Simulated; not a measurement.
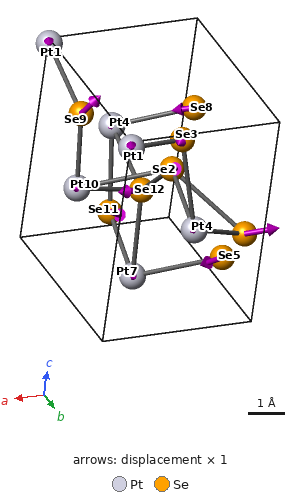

This is a relaxation of solid PtSe2 (built on the CaF2-225 type type). The starting structure is drawn; purple arrows show the displacements (the part carried along by the change of the cell is left out), at their true length.

The picture is a ball-and-stick view of the cell of the calculation, reduced to other axes, seen from a free direction. Lengths and directions refer to the drawn axes.

Case: shaken.

Theory: DFT, PBEsol, plane waves, PAW.

Input file:
```yaml
crystal:
  lattice:
    - [-0.0025469767, 6.0934750352, 6.1946722495]
    - [6.1651357826, -0.0226487654, 6.2147740382]
    - [3.0878433964, 3.062063917, -0.0165998878]
  atoms:
    - { symbol: Pt, position: [0.0009048941, 0.0291781596, -0.0401187714] }
    - { symbol: Se, position: [0.3628541271, 0.3785529881, 0.7094064556] }
    - { symbol: Se, position: [0.1131552236, 0.0891717136, 0.3719713236] }
    - { symbol: Pt, position: [0.0022237559, 0.4930724773, -0.0165900529] }
    - { symbol: Se, position: [0.3447239259, 0.8557780477, 0.8301012507] }
    - { symbol: Se, position: [0.1227485678, 0.6195256637, 0.3066415891] }
    - { symbol: Pt, position: [0.5221683758, -0.0065544455, -0.005697362] }
    - { symbol: Se, position: [0.8860003595, 0.3894139472, 0.7343783992] }
    - { symbol: Se, position: [0.6041405471, 0.1756749531, 0.1867188828] }
    - { symbol: Pt, position: [0.5144073584, 0.5004929993, -0.0325696946] }
    - { symbol: Se, position: [0.8698676662, 0.8539562413, 0.7735560752] }
    - { symbol: Se, position: [0.6131581513, 0.6136392907, 0.2450259085] }
kpoints:
  mp_grid: { grid: [6, 6, 6] }
hamiltonian:
  xc: pbesol
scf:
  occupations: { method: fermi_dirac, width: 0.05 }
relax:
  f_tol: 0.01
  cell: {}
  max_steps: 120
```

**Which element moves most?**

Selenium: up to 1.01 Å, against 0.28 Å for platinum.

**What happened in the run?**

The energy falls by 492 meV per atom in 38 accepted moves (43 points after the start). The largest force component goes from 4.1 to 0.0004 eV/Å. Pressure: 8.32 GPa at the start and −0.02 GPa at the end. The line search rejected the trial steps at points 22, 26, 40 of the run, counted from 0. At 2 points the geometry stayed and the basis and grid were re-selected for the new cell (energy shift of 33.4 meV per atom at most each time). The largest move relative to the cell is that of Se6, 1.01 Å roughly along [−2 1 0]. By element the largest moves are Se 1.01 Å, Pt 0.28 Å. The volume changes by +12.2 %, with a 4.349 → 5.663 Å (+30.2 %), b 7.571 → 5.836 Å (−22.9 %), c 7.604 → 8.616 Å (+13.3 %), α 69.8° → 67.9°, β 89.9° → 90.0°, γ 89.4° → 90.0°. Some distances before and after: Se5–Se6 2.853 → 4.168 Å, Se6–Se12 4.592 → 3.317 Å, Se5–Se9 3.628 → 2.433 Å, Pt4–Se6 2.429 → 3.612 Å. Near contacts open: Pt10–Se12 (2.50 → 3.61 Å), Pt1–Se8 (2.57 → 3.41 Å), Pt4–Se11 (2.58 → 3.41 Å), Pt4–Se6 (2.43 → 3.61 Å). Bond angles that change, for instance: Pt1–Se11–Se3 55.5° → 95.7°, Se2–Pt10–Se6 59.4° → 94.0°, Pt1–Se3–Se11 65.6° → 95.7°. The space group (tolerance 0.01 Å) goes from P1 (No. 1) to P2_1/c (No. 14). The run took 6.5 min on 1 × NVIDIA H100 80GB HBM3 with 2 threads of AMD EPYC 7R13 Processor (Zen 3), on a shared host, peak memory 1.5 GiB.
